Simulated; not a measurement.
## Run report: YbNi₂P₂, single-point calculation (part 2 of 3)

Continued. System: YbNi₂P₂ (I4/mmm, 5 atoms in the cell). Method: DFT PBE, scalar-relativistic, plane waves, PAW, spin-polarised; cutoff 420 eV, 6×6×6 k-mesh, Gaussian smearing of 0.1 eV, collinear spins. The structure was built on a prototype by a generator; it need not be a known phase. It belongs to a series of runs on one base structure; here: started with a moment on Ce or Yb.

Geometry of the input (Å; fractional positions):
```
-1.9315  1.9315  4.7011
1.9315  -1.9315  4.7011
1.9315  1.9315  -4.7011
Yb 0.0000  0.0000  0.0000
Ni 0.7500  0.2500  0.5000
Ni 0.2500  0.7500  0.5000
P  0.3778  0.3778  0.0000
P  0.6222  0.6222  0.0000
```

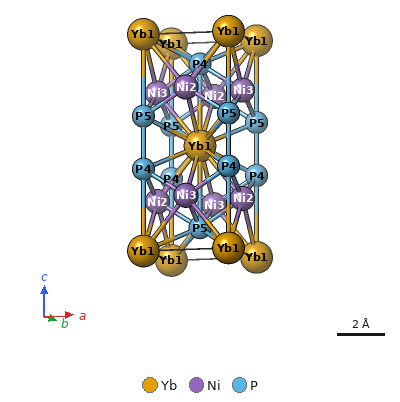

*The input geometry (ball-and-stick view of the cell 2 times as large as that of the calculation, set on its symmetry axes, seen at an oblique angle; atoms are numbered from 1 in the order of the input). An atom can appear more than once, as a periodic image.*

**The program's output, continued**
```
SCF iter   1: F=—  HF=-26994.815776 eV  |F-HF|=—  |Δ(HF+E_count)|=         —  Δρ=3.42e-1 (↑6.36e-2 ↓3.42e-1)  dr2=1.23e2  dr2_m=1.30e1  M=3.183 μB ∫|m|=3.228 μB  β_m=0.30  ethr=3.10e-3  ⟨swp⟩=6.7  Hψ=11378  notcnv=0
preconditioner: auto → Kerker (q_TF=auto, 2.727 Å⁻¹)  [metal: Δε(μ)=0.000 eV  Ē_g=9.652 eV  σ=0.100 eV  W_gap=0.00  n_scr=32 (ndim 8)  ℏωp=32.0 eV  f_vac=0.000  D(μ)=27.47/eV (n_scr^D=736)]
spin=Collinear: Kerker preconditioning applied to the charge; magnetization (m = ρ↑ − ρ↓) channel mixes plain (no charge-response kernel on spin).
SCF iter   2: F=—  HF=-27010.893059 eV  |F-HF|=—  |Δ(HF+E_count)|=    1.61e1  Δρ=1.93e-1 (↑1.03e-1 ↓1.93e-1)  dr2=3.48e1  dr2_m=4.22e0  M=0.761 μB ∫|m|=0.820 μB  β_m=0.30  ethr=3.10e-3  ⟨swp⟩=4.0  Hψ=7798  notcnv=0  defer=103
SCF iter   3: F=—  HF=-26993.126598 eV  |F-HF|=—  |Δ(HF+E_count)|=    1.78e1  Δρ=1.19e-1 (↑2.90e-2 ↓1.19e-1)  dr2=8.07e0  dr2_m=2.37e0  M=0.313 μB ∫|m|=0.416 μB  β_m=0.30  ethr=3.10e-3  ⟨swp⟩=4.0  Hψ=7340  notcnv=0  defer=154
SCF iter   4: F=—  HF=-26991.261253 eV  |F-HF|=—  |Δ(HF+E_count)|=    1.87e0  Δρ=8.40e-2 (↑2.93e-2 ↓8.40e-2)  dr2=4.50e0  dr2_m=1.20e0  M=0.269 μB ∫|m|=0.361 μB  β_m=0.30  ethr=3.10e-3  ⟨swp⟩=2.9  Hψ=4928  notcnv=0  defer=161
SCF iter   5: F=—  HF=-26994.364385 eV  |F-HF|=—  |Δ(HF+E_count)|=    3.10e0  Δρ=3.39e-1 (↑6.46e-2 ↓3.39e-1)  dr2=1.15e2  dr2_m=1.26e1  M=2.963 μB ∫|m|=3.019 μB  β_m=0.30  ethr=3.10e-3  ⟨swp⟩=4.9  Hψ=6624  notcnv=0  defer=169
SCF iter   6: F=—  HF=-26990.751686 eV  |F-HF|=—  |Δ(HF+E_count)|=    3.61e0  Δρ=9.36e-2 (↑5.22e-2 ↓9.36e-2)  dr2=4.31e0  dr2_m=2.67e0  M=0.336 μB ∫|m|=0.407 μB  β_m=0.30  ethr=3.10e-3  ⟨swp⟩=3.8  Hψ=5779  notcnv=0  defer=103
SCF iter   7: F=—  HF=-26990.962429 eV  |F-HF|=—  |Δ(HF+E_count)|=   2.11e-1  Δρ=8.10e-2 (↑2.54e-2 ↓8.10e-2)  dr2=3.62e0  dr2_m=1.48e0  M=0.238 μB ∫|m|=0.297 μB  β_m=0.30  ethr=3.10e-3  ⟨swp⟩=2.5  Hψ=4478  notcnv=0  defer=144
Mixer restart at iter 7: flushing history
spin-set hold released at iteration 7 (site moments contracting): the magnetisation degrees of freedom join the quasi-Newton model from the next iteration; the mixer history was flushed
SCF iter   8: F=—  HF=-26991.299453 eV  |F-HF|=—  |Δ(HF+E_count)|=   3.37e-1  Δρ=1.06e-1 (↑3.91e-2 ↓1.06e-1)  dr2=1.41e1  dr2_m=7.34e-1  M=1.161 μB ∫|m|=1.269 μB  β_m=0.17  ethr=3.10e-3  ⟨swp⟩=3.5  Hψ=5295  notcnv=0  defer=158  recentre
SCF iter   9: F=—  HF=-26990.950574 eV  |F-HF|=—  |Δ(HF+E_count)|=   3.49e-1  Δρ=7.26e-2 (↑2.25e-2 ↓7.26e-2)  dr2=3.39e0  dr2_m=1.08e0  M=0.212 μB ∫|m|=0.267 μB  β_m=0.04  ethr=3.10e-3  ⟨swp⟩=3.0  Hψ=5123  notcnv=0  defer=136
SCF iter  10: F=—  HF=-26990.677984 eV  |F-HF|=—  |Δ(HF+E_count)|=   2.73e-1  Δρ=5.71e-2 (↑1.99e-2 ↓5.71e-2)  dr2=1.51e0  dr2_m=8.56e-1  M=0.199 μB ∫|m|=0.268 μB  β_m=0.09  ethr=3.10e-3  ⟨swp⟩=2.1  Hψ=4098  notcnv=0  defer=147
SCF iter  11: F=—  HF=-26990.798386 eV  |F-HF|=—  |Δ(HF+E_count)|=   1.20e-1  Δρ=4.92e-2 (↑1.74e-2 ↓4.92e-2)  dr2=2.19e0  dr2_m=4.01e-1  M=0.140 μB ∫|m|=0.190 μB  β_m=0.10  ethr=2.16e-3  ⟨swp⟩=2.1  Hψ=3179  notcnv=0  defer=149
SCF iter  12: F=—  HF=-26990.636701 eV  |F-HF|=—  |Δ(HF+E_count)|=   1.62e-1  Δρ=3.03e-2 (↑1.17e-2 ↓3.03e-2)  dr2=9.51e-1  dr2_m=1.51e-1  M=0.097 μB ∫|m|=0.144 μB  β_m=0.10  ethr=2.16e-3  ⟨swp⟩=2.0  Hψ=3733  notcnv=0  defer=149
SCF iter  13: F=—  HF=-26990.591706 eV  |F-HF|=—  |Δ(HF+E_count)|=   4.50e-2  Δρ=1.88e-2 (↑6.31e-3 ↓1.88e-2)  dr2=4.60e-1  dr2_m=4.42e-2  M=0.055 μB ∫|m|=0.095 μB  β_m=0.08  ethr=1.36e-3  ⟨swp⟩=1.8  Hψ=2946  notcnv=0  defer=153
SCF iter  14: F=—  HF=-26990.597980 eV  |F-HF|=—  |Δ(HF+E_count)|=   6.27e-3  Δρ=2.19e-2 (↑6.26e-3 ↓2.19e-2)  dr2=4.96e-1  dr2_m=7.58e-2  M=0.070 μB ∫|m|=0.110 μB  β_m=0.09  ethr=6.57e-4  ⟨swp⟩=1.3  Hψ=2846  notcnv=0  defer=154
SCF iter  15: F=—  HF=-26990.575016 eV  |F-HF|=—  |Δ(HF+E_count)|=   2.30e-2  Δρ=1.44e-2 (↑4.01e-3 ↓1.44e-2)  dr2=1.65e-1  dr2_m=3.80e-2  M=0.055 μB ∫|m|=0.080 μB  β_m=0.06  ethr=6.57e-4  ⟨swp⟩=2.0  Hψ=2881  notcnv=0  defer=154
SCF iter  16: F=—  HF=-26990.641047 eV  |F-HF|=—  |Δ(HF+E_count)|=   6.60e-2  Δρ=3.20e-2 (↑2.28e-2 ↓3.20e-2)  dr2=2.08e0  dr2_m=1.81e-2  M=0.184 μB ∫|m|=0.196 μB  β_m=0.03  ethr=2.36e-4  ⟨swp⟩=2.7  Hψ=5245  notcnv=0  defer=156  recentre
SCF iter  17: F=—  HF=-26990.571653 eV  |F-HF|=—  |Δ(HF+E_count)|=   6.94e-2  Δρ=8.39e-3 (↑8.39e-3 ↓4.14e-3)  dr2=9.80e-2  dr2_m=3.04e-3  M=0.062 μB ∫|m|=0.076 μB  β_m=0.03  ethr=2.36e-4  ⟨swp⟩=2.0  Hψ=3361  notcnv=0  defer=156
SCF iter  18: F=—  HF=-26990.596150 eV  |F-HF|=—  |Δ(HF+E_count)|=   2.45e-2  Δρ=1.61e-2 (↑1.60e-2 ↓1.61e-2)  dr2=7.06e-1  dr2_m=1.75e-3  M=0.061 μB ∫|m|=0.090 μB  β_m=0.06  ethr=1.40e-4  ⟨swp⟩=1.1  Hψ=3139  notcnv=0  defer=156  recentre
SCF iter  19: F=—  HF=-26990.578528 eV  |F-HF|=—  |Δ(HF+E_count)|=   1.76e-2  Δρ=1.18e-2 (↑1.18e-2 ↓9.26e-3)  dr2=3.04e-1  dr2_m=1.11e-3  M=0.097 μB ∫|m|=0.109 μB  β_m=0.44  ethr=1.40e-4  ⟨swp⟩=1.1  Hψ=2495  notcnv=0  defer=156
SCF iter  20: F=—  HF=-26990.570972 eV  |F-HF|=—  |Δ(HF+E_count)|=   7.56e-3  Δρ=9.54e-3 (↑9.54e-3 ↓5.14e-3)  dr2=1.53e-1  dr2_m=3.24e-3  M=0.105 μB ∫|m|=0.115 μB  β_m=0.18  ethr=1.40e-4  ⟨swp⟩=1.1  Hψ=2495  notcnv=0  defer=156
SCF iter  21: F=—  HF=-26990.565539 eV  |F-HF|=—  |Δ(HF+E_count)|=   5.43e-3  Δρ=4.65e-3 (↑4.65e-3 ↓1.81e-3)  dr2=6.01e-3  dr2_m=6.50e-3  M=0.063 μB ∫|m|=0.075 μB  β_m=0.31  ethr=1.40e-4  ⟨swp⟩=1.2  Hψ=2504  notcnv=0  defer=156
SCF iter  22: F=—  HF=-26990.566441 eV  |F-HF|=—  |Δ(HF+E_count)|=   9.02e-4  Δρ=3.59e-3 (↑3.59e-3 ↓4.38e-4)  dr2=9.98e-3  dr2_m=1.98e-3  M=0.039 μB ∫|m|=0.050 μB  β_m=0.73  ethr=8.59e-6  ⟨swp⟩=1.6  Hψ=3282  notcnv=0  defer=154
SCF iter  23: F=—  HF=-26990.568148 eV  |F-HF|=—  |Δ(HF+E_count)|=   1.71e-3  Δρ=3.59e-3 (↑3.59e-3 ↓2.89e-3)  dr2=3.14e-2  dr2_m=8.27e-5  M=0.010 μB ∫|m|=0.015 μB  β_m=0.62  ethr=8.59e-6  ⟨swp⟩=1.3  Hψ=2515  notcnv=0  defer=154
SCF iter  24: F=—  HF=-26990.567588 eV  |F-HF|=—  |Δ(HF+E_count)|=   5.60e-4  Δρ=2.94e-3 (↑2.24e-3 ↓2.94e-3)  dr2=1.99e-2  dr2_m=9.49e-5  M=-0.007 μB ∫|m|=0.009 μB  β_m=0.81  ethr=8.59e-6  ⟨swp⟩=1.2  Hψ=2505  notcnv=0  defer=154
SCF iter  25: F=—  HF=-26990.566771 eV  |F-HF|=—  |Δ(HF+E_count)|=   8.17e-4  Δρ=1.02e-3 (↑3.85e-4 ↓1.02e-3)  dr2=1.42e-3  dr2_m=6.99e-5  M=-0.005 μB ∫|m|=0.006 μB  β_m=0.90  ethr=8.59e-6  ⟨swp⟩=1.2  Hψ=2513  notcnv=0  defer=154
SCF iter  26: F=—  HF=-26990.566745 eV  |F-HF|=—  |Δ(HF+E_count)|=   2.52e-5  Δρ=4.50e-4 (↑4.50e-4 ↓1.07e-4)  dr2=1.37e-4  dr2_m=3.16e-5  M=0.004 μB ∫|m|=0.005 μB  β_m=0.70  ethr=2.03e-6  ⟨swp⟩=1.8  Hψ=3268  notcnv=0  defer=154
SCF iter  27: F=—  HF=-26990.566731 eV  |F-HF|=—  |Δ(HF+E_count)|=   1.41e-5  Δρ=2.87e-4 (↑1.43e-4 ↓2.87e-4)  dr2=1.09e-4  dr2_m=6.19e-6  M=-0.001 μB ∫|m|=0.002 μB  β_m=0.66  ethr=1.95e-7  ⟨swp⟩=2.0  Hψ=4199  notcnv=0  defer=154
SCF iter  28: F=—  HF=-26990.566725 eV  |F-HF|=—  |Δ(HF+E_count)|=   6.23e-6  Δρ=1.19e-4 (↑3.44e-5 ↓1.19e-4)  dr2=8.47e-6  dr2_m=3.04e-6  M=0.001 μB ∫|m|=0.002 μB  β_m=0.78  ethr=1.56e-7  ⟨swp⟩=1.4  Hψ=2746  notcnv=0  defer=154
SCF iter  29: F=—  HF=-26990.566732 eV  |F-HF|=—  |Δ(HF+E_count)|=   6.53e-6  Δρ=2.94e-5 (↑2.07e-5 ↓2.94e-5)  dr2=1.83e-6  dr2_m=1.48e-8  M=0.000 μB ∫|m|=0.000 μB  β_m=0.65  ethr=1.21e-8  ⟨swp⟩=1.8  Hψ=3194  notcnv=0  defer=154
iter 30 did not close the SCF: its close was put off for a magnetic moment that had not settled (scf_convergence_deferred on its scf_iter line)
SCF iter  30: F=-26990.566731 eV  HF=-26990.566732 eV  |F-HF|=3.09e-8  |Δ(HF+E_count)|=   1.19e-7  Δρ=4.31e-6 (↑4.31e-6 ↓3.22e-6)  dr2=2.07e-8  dr2_m=1.76e-9  M=0.000 μB ∫|m|=0.000 μB  β_m=0.83  ethr=1.43e-10  ⟨swp⟩=11.7  Hψ=14596  notcnv=0
iter 31 did not close the SCF: its close was put off for a magnetic moment that had not settled (scf_convergence_deferred on its scf_iter line)
SCF iter  31: F=-26990.566732 eV  HF=-26990.566732 eV  |F-HF|=2.74e-9  |Δ(HF+E_count)|=   1.69e-9  Δρ=1.64e-6 (↑1.64e-6 ↓1.06e-6)  dr2=3.74e-9  dr2_m=7.32e-11  M=0.000 μB ∫|m|=0.000 μB  β_m=0.84  ethr=2.96e-11  ⟨swp⟩=3.0  Hψ=9321  notcnv=0
SCF iter  32: F=-26990.566731 eV  HF=-26990.566732 eV  |F-HF|=5.52e-9  |Δ(HF+E_count)|=  3.64e-12  Δρ=1.31e-6 (↑1.16e-6 ↓1.31e-6)  dr2=4.53e-9  dr2_m=4.05e-12  M=-0.000 μB ∫|m|=0.000 μB  ethr=5.34e-12  ⟨swp⟩=2.5  Hψ=8251  notcnv=0
WARN: the starting moments were not kept: the SCF closed with an absolute magnetisation of 2.2e-6 μB, where they sum to 2.6 μB in size (3 sites). That is at most 0.1 of that sum. Measured as dr2_m measures the in/out step, that magnetisation stands 2.3e-12 eV from none, at or under the dr2_threshold of 1.0e-7 eV: it is no larger than a step whose dr2_m would equal this threshold. The system may hold no moment; this SCF shows only that its start led to no more than that. To try another start: raise the starting moments (crystal.atoms[].spin, magnetization.per_species, magnetization.initial_magnetization, or on a non-collinear deck that types none of these the spinor_matrix: blocks that start its atoms; where the total moment is fixed, keep their sum and leave initial_magnetization as it is; typed ones take the place of any that the run laid by itself, positive ones on a crystal's lanthanoids without a Hubbard term where scf.initial_density.shell_occupations: [] is typed) or, if the notice of its spin-set hold's release reads "site moments contracting" or "site moments show no strong build", lengthen the hold (scf.mixing.spin_hold: { on: { confirm: 4 } }). Each may lead to a state that holds a moment. A second SCF, from the converged charge density, with the starting moments and any scf.initial_density.shell_occupations laid on it anew, would have followed, and was not run: the deck does not ask for one (magnetization.retry_lost_moments is false, the default). To let it run, set magnetization.retry_lost_moments: true and run the deck again, where that key's refused combinations let it; where memory then withholds it, that run's warning says so.
SCF 1 converged in 32 iterations: F = -26990.566731 eV  dr2 = 4.53e-9
  greatest PAW one-centre occupation: 1.001 electrons in one spin orbital (limit 2), on the Ni atom at site 2 (counted from 0), in its partial waves of l = 1
```

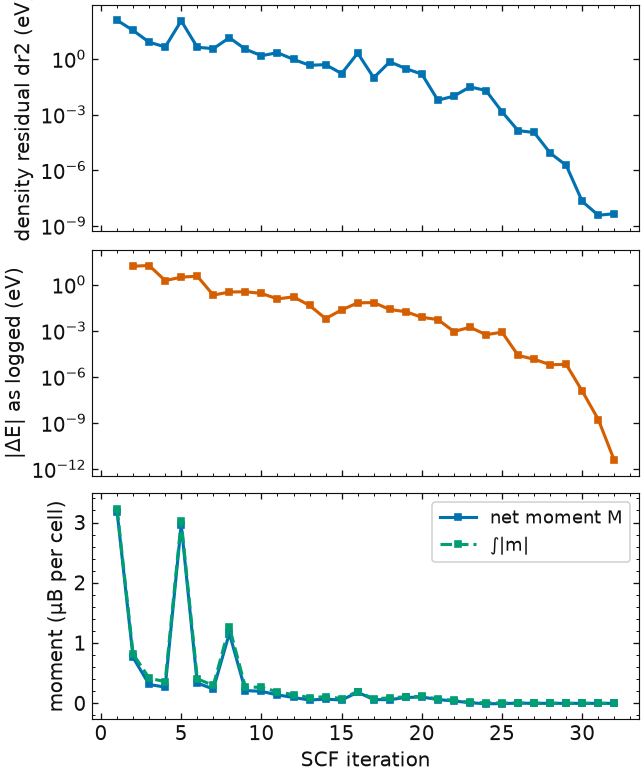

*Convergence of the self-consistent field: density residual dr2, size of the energy change and magnetic moment against the SCF iteration.*

The residual falls unevenly and jumps up by a factor of two or more 5 times on the way down. The net moment goes from 3.2 to 0.0 μB per cell, and ∫|m| falls to zero.

```
SCF converged after 32 iterations
Magnetization: -0.0000 μB (35.0000 up, 35.0000 down)
Absolute magnetization: 0.0000 μB (∫|ρ↑−ρ↓|, with the PAW one-centre terms)
Spin contamination: 0.0000 ħ² per cell (⟨S²⟩ above its minimum at these occupations)
Per-site moments (μB) at R_I (Å): [(-8.315926503696443e-7, 1.2224585125369045), (3.6742165081784027e-7, 0.9382490169292548), (3.67421650992776e-7, 0.9382490169292548), (7.396616184218296e-8, 0.9382490169292548), (7.396616192601245e-8, 0.9382490169292548)]
Free energy (F): -26990.566731 eV
Harris-Foulkes:  -26990.566732 eV  (|F-HF|=5.52e-9)
Internal energy: -26990.551932 eV  (E = F + TS)
E sigma→0 (E₀):  -26990.559332 eV
Entropy (-TS):   -0.014799 eV (-2.960 meV/atom)
Fermi energy:    16.119361 eV
--- Per-component energies (eV) ---
  E_band       = -435.080824
  E_kinetic    = 1080.088792
  E_local      = -14087.334355  (includes V_loc(G=0)·N_el)
  E_nonlocal   = 1878.336979
  E_hartree    = 6098.218265
  E_xc         = -464.701277
  E_vxc        = -555.514035  (∫ρ·V_xc dr)
  E_paw        = -11750.001149  (= ΣΔE_a)
  E_vpaw       = -947.096119  (= ΣTr[D̂ρ^β])
  E_aug_tail   = 0.001023  (compensation charges beyond the density's cutoff)
  E_ewald      = -9745.160211
  E_smearing   = -0.014799  (= −TS)
  E_closure    = -0.000000  (closes the sum)
  Σ components = -26990.566731   (vs F -26990.566731, Δ=0.00e0)
```

Time and hardware: the PBE single point behind this (5 atoms in its input) needed 2.1 s (wall time) on 8 threads of AMD EPYC 9R45 (Zen 5), with a peak memory of 0.68 GiB. Launch command: `dft run input.yaml --threads 8 --pin off --max-ram 14336MiB --backend cpu --events-out ev --progress --plain --runs-dir out`. The host was shared, so the time is rough. The program was a development build.
